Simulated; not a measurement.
# In₂SbAs: one change and its effect

System: In₂SbAs (P-4m2, 4 atoms in the cell).
Method of run 1: DFT, r2SCAN, plane waves, PAW, no spin polarisation.

The structure was built on a prototype by a generator; it need not be a known phase. The geometry comes from this level: r2SCAN. Text and figures count atoms from 1; the logs count them from 0 in places.

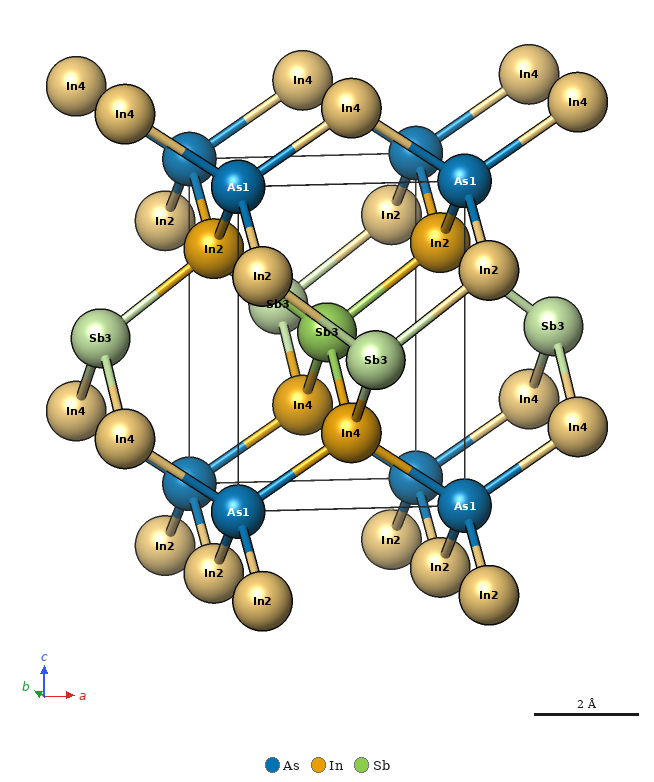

**Figure 1.** The input geometry (ball-and-stick view of the cell of the calculation, seen slightly off an axis; neighbours outside the cell are drawn fainter; atoms are numbered from 1 in the order of the input). Near neighbours in the crystal (not all of them lie inside the picture): As has 4 In at 2.68 Å; In has 2 As at 2.68 Å and 2 Sb at 2.81 Å; Sb has 4 In at 2.81 Å.

## The input, run 1
```yaml
crystal:
  lattice:
    - [4.4824182392, 0.0, 0.0]
    - [0.0, 4.4824182392, 0.0]
    - [0.0, 0.0, 6.333121393]
  atoms:
    - { symbol: As, position: [0.0, 0.0, 0.0] }
    - { symbol: In, position: [0.0, 0.5, 0.7668656601] }
    - { symbol: Sb, position: [0.5, 0.5, 0.5] }
    - { symbol: In, position: [0.5, 0.0, 0.2331343399] }
kpoints:
  mp_grid: { grid: [6, 6, 4] }
  band_path:
    path:
      - [0.0, 0.0, 0.0]
      - [0.0, 0.5, 0.0]
      - [0.5, 0.5, 0.0]
      - [0.0, 0.0, 0.5]
      - [0.0, 0.5, 0.5]
      - [0.5, 0.5, 0.5]
    npoints: 1
hamiltonian:
  xc: r2scan
scf:
  occupations: { method: fermi_dirac, width: 0.02 }
  n_extra_bands: 5
output:
  forces: true
  stress: true
  eigenvalues: true
```

Command:
```bash
dft run input.yaml --threads 2 --pin off --max-ram 2764MiB --backend cpu --events-out ev --progress --plain --runs-dir out
```

Hardware: 2 threads of Arm Neoverse N1, 98 GiB of memory available, shared host.

## Output, shortened to warnings, some set-up lines, iterations and results (run 1)
```
Basis set: ecut = 500 eV, 3243 PW (Γ), exchange–correlation on 144×144×192 points (64 copies of the dense FFT grid, shifted against one another)
Symmetry: 8 space group operations
k-points: 30 of 144 (time reversal used)
Initial density: superposition of atomic densities (neutral atoms: chi_scale 0, normalization atom), corrected by the library's trained network
[...]
SCF iter   1: F=—  HF=-22588.496107 eV  |F-HF|=—  |Δ(HF+E_count)|=         —  Δρ=5.94e-3  dr2=2.62e-2  dr2_τ=1.34e-2  ethr=1.77e-3  ⟨swp⟩=7.8  Hψ=4597  notcnv=0
SCF iter   2: F=—  HF=-22588.508156 eV  |F-HF|=—  |Δ(HF+E_count)|=   1.20e-2  Δρ=2.40e-3  dr2=4.60e-3  dr2_τ=1.45e-4  ethr=4.68e-5  ⟨swp⟩=3.0  Hψ=2296  notcnv=0  defer=28
SCF iter   3: F=—  HF=-22588.508587 eV  |F-HF|=—  |Δ(HF+E_count)|=   4.31e-4  Δρ=7.83e-4  dr2=7.42e-4  dr2_τ=1.06e-5  ethr=8.22e-6  ⟨swp⟩=3.0  Hψ=1924  notcnv=0  defer=28
SCF iter   4: F=—  HF=-22588.508705 eV  |F-HF|=—  |Δ(HF+E_count)|=   1.18e-4  Δρ=1.89e-4  dr2=6.97e-5  dr2_τ=1.44e-6  ethr=1.33e-6  ⟨swp⟩=2.0  Hψ=1792  notcnv=0  defer=28
SCF iter   5: F=—  HF=-22588.508701 eV  |F-HF|=—  |Δ(HF+E_count)|=   4.13e-6  Δρ=6.83e-5  dr2=6.45e-6  dr2_τ=1.30e-7  ethr=1.24e-7  ⟨swp⟩=2.0  Hψ=1803  notcnv=0  defer=28
SCF iter   6: F=—  HF=-22588.508705 eV  |F-HF|=—  |Δ(HF+E_count)|=   4.20e-6  Δρ=1.59e-5  dr2=5.93e-7  dr2_τ=6.34e-9  ethr=1.15e-8  ⟨swp⟩=2.0  Hψ=1653  notcnv=0  defer=28
SCF iter   7: F=-22588.508705 eV  HF=-22588.508705 eV  |F-HF|=2.00e-8  |Δ(HF+E_count)|=   8.28e-8  Δρ=5.04e-6  dr2=3.98e-8  dr2_τ=8.31e-10  ethr=1.79e-10  ⟨swp⟩=10.2  Hψ=4645 …
SCF 1 converged in 7 iterations: F = -22588.508705 eV  dr2 = 3.98e-8
NSCF: frozen V_eff on 6 k-points
SCF converged after 7 iterations
Free energy (F): -22588.508705 eV
Harris-Foulkes:  -22588.508705 eV  (|F-HF|=2.00e-8)
Internal energy: -22588.508235 eV  (E = F + TS)
E sigma→0 (E₀):  -22588.508470 eV
Entropy (-TS):   -0.000470 eV (-0.117 meV/atom)
Fermi energy:    7.029199 eV
--- Per-component energies (eV) ---
  E_band       = -631.096749
  E_kinetic    = 794.726878
  E_local      = -6596.129356  (includes V_loc(G=0)·N_el)
  E_nonlocal   = 429.437193
  E_hartree    = 3015.052157
  E_xc         = -602.203381
  E_vxc        = -398.912402  (∫ρ·V_xc dr)
  E_paw        = -14820.787643  (= ΣΔE_a)
  E_vpaw       = -916.439969  (= ΣTr[D̂ρ^β])
  E_aug_tail   = 0.000009  (compensation charges beyond the density's cutoff)
  E_vtau       = 26.124964  (kinetic-family band-sum trace: ∫τ·v_τ [+ j·A + Jᵃ·Aᵃ] dr)
  E_ewald      = -4809.583813
  E_core_change = 0.979721  (= ΣΔE_core)
  E_smearing   = -0.000470  (= −TS)
  E_closure    = -0.000000  (closes the sum)
  Σ components = -22588.508705   (vs F -22588.508705, Δ=0.00e0)
--- Forces (eV/Å), atoms counted from 1 ---
  atom   1  As     0.00000000     0.00000000     0.00000000
  atom   2  In    -0.00000000     0.00000000     0.00003588
  atom   3  Sb     0.00000000     0.00000000     0.00000000
  atom   4  In    -0.00000000     0.00000000    -0.00003588
  max |Σ_I F_I| component: 3.30e-17 eV/Å
--- Stress (GPa, compression-positive) ---
       -0.004263       0.000000      -0.000000
        0.000000      -0.004263       0.000000
       -0.000000       0.000000      -0.003796
  P = ⅓ Tr σ = -0.0041 GPa (-0.041 kbar)
```

Run 2 used a changed input.

## The two runs side by side

```tsv
quantity	run 1	run 2
outcome	converged	converged
free energy per atom (eV)	−5647.1272	−5634.2338
gap on the mesh (eV)	0.00	0.00
pressure (GPa)	0.00	1.66
largest force (eV/Å)	0.000	0.001
SCF iterations	7	7
irreducible k-points	30	30
plane waves at Γ	3243	2477
wall time (shared host)	35 s	14 s
```

What was changed in the input?

The change (lines with − go, lines with + come):
```diff
-  xc: r2scan
+  xc: pbe
```

The total energies belong to different methods, so their difference says nothing on which is more stable or more accurate. The pressure goes from 0.00 to 1.66 GPa. The functional changes from r2SCAN to PBE. The number of SCF iterations is the same. The default cutoff goes from 500 to 420 eV with the change. The plane waves at Γ go from 3243 to 2477. On the same kind of shared host run 2 took about 0.39 times as long.

## Output, shortened to warnings, some set-up lines, iterations and results (run 2)
```
Basis set: ecut = 420 eV, 2477 PW (Γ), exchange–correlation on 60×60×90 points (8 copies of the dense FFT grid, shifted against one another)
Symmetry: 8 space group operations
k-points: 30 of 144 (time reversal used)
Initial density: superposition of atomic densities (neutral atoms: chi_scale 0, normalization atom), corrected by the library's trained network
[...]
SCF iter   1: F=—  HF=-22536.942109 eV  |F-HF|=—  |Δ(HF+E_count)|=         —  Δρ=2.18e-3  dr2=1.37e-2  ethr=1.77e-3  ⟨swp⟩=7.4  Hψ=4261  notcnv=0
SCF iter   2: F=—  HF=-22536.935432 eV  |F-HF|=—  |Δ(HF+E_count)|=   6.68e-3  Δρ=1.05e-3  dr2=2.68e-3  ethr=2.45e-5  ⟨swp⟩=2.1  Hψ=1894  notcnv=0  defer=28
SCF iter   3: F=—  HF=-22536.935115 eV  |F-HF|=—  |Δ(HF+E_count)|=   3.17e-4  Δρ=3.55e-4  dr2=3.12e-4  ethr=4.78e-6  ⟨swp⟩=2.8  Hψ=1608  notcnv=0  defer=28
SCF iter   4: F=—  HF=-22536.935216 eV  |F-HF|=—  |Δ(HF+E_count)|=   1.01e-4  Δρ=1.70e-4  dr2=5.65e-5  ethr=5.57e-7  ⟨swp⟩=2.0  Hψ=1200  notcnv=0  defer=28
SCF iter   5: F=—  HF=-22536.935271 eV  |F-HF|=—  |Δ(HF+E_count)|=   5.50e-5  Δρ=5.02e-5  dr2=2.95e-6  ethr=1.01e-7  ⟨swp⟩=2.0  Hψ=1503  notcnv=0  defer=28
SCF iter   6: F=—  HF=-22536.935274 eV  |F-HF|=—  |Δ(HF+E_count)|=   2.57e-6  Δρ=1.38e-5  dr2=3.85e-7  ethr=5.28e-9  ⟨swp⟩=2.0  Hψ=1803  notcnv=0  defer=28
SCF iter   7: F=-22536.935274 eV  HF=-22536.935274 eV  |F-HF|=9.97e-8  |Δ(HF+E_count)|=   3.02e-8  Δρ=6.22e-6  dr2=3.86e-8  ethr=1.79e-10  ⟨swp⟩=9.3  Hψ=4714  notcnv=0
SCF 1 converged in 7 iterations: F = -22536.935274 eV  dr2 = 3.86e-8
NSCF: frozen V_eff on 6 k-points
SCF converged after 7 iterations
Free energy (F): -22536.935274 eV
Harris-Foulkes:  -22536.935274 eV  (|F-HF|=9.97e-8)
Internal energy: -22536.934794 eV  (E = F + TS)
E sigma→0 (E₀):  -22536.935034 eV
Entropy (-TS):   -0.000479 eV (-0.120 meV/atom)
Fermi energy:    7.239263 eV
--- Per-component energies (eV) ---
  E_band       = -593.552194
  E_kinetic    = 796.207791
  E_local      = -6590.125877  (includes V_loc(G=0)·N_el)
  E_nonlocal   = 426.642341
  E_hartree    = 3009.646221
  E_xc         = -647.655262
  E_vxc        = -373.351760  (∫ρ·V_xc dr)
  E_paw        = -14722.066253  (= ΣΔE_a)
  E_vpaw       = -872.224088  (= ΣTr[D̂ρ^β])
  E_aug_tail   = 0.000058  (compensation charges beyond the density's cutoff)
  E_ewald      = -4809.583813
  E_smearing   = -0.000479  (= −TS)
  E_closure    = 0.000000  (closes the sum)
  Σ components = -22536.935274   (vs F -22536.935274, Δ=0.00e0)
--- Forces (eV/Å), atoms counted from 1 ---
  atom   1  As     0.00000000     0.00000000     0.00000000
  atom   2  In    -0.00000000     0.00000000     0.00146034
  atom   3  Sb     0.00000000     0.00000000     0.00000000
  atom   4  In    -0.00000000     0.00000000    -0.00146034
  max |Σ_I F_I| component: 3.99e-17 eV/Å
--- Stress (GPa, compression-positive) ---
        1.673413       0.000000      -0.000000
        0.000000       1.673413       0.000000
       -0.000000       0.000000       1.642762
  P = ⅓ Tr σ = 1.6632 GPa (16.632 kbar)
```
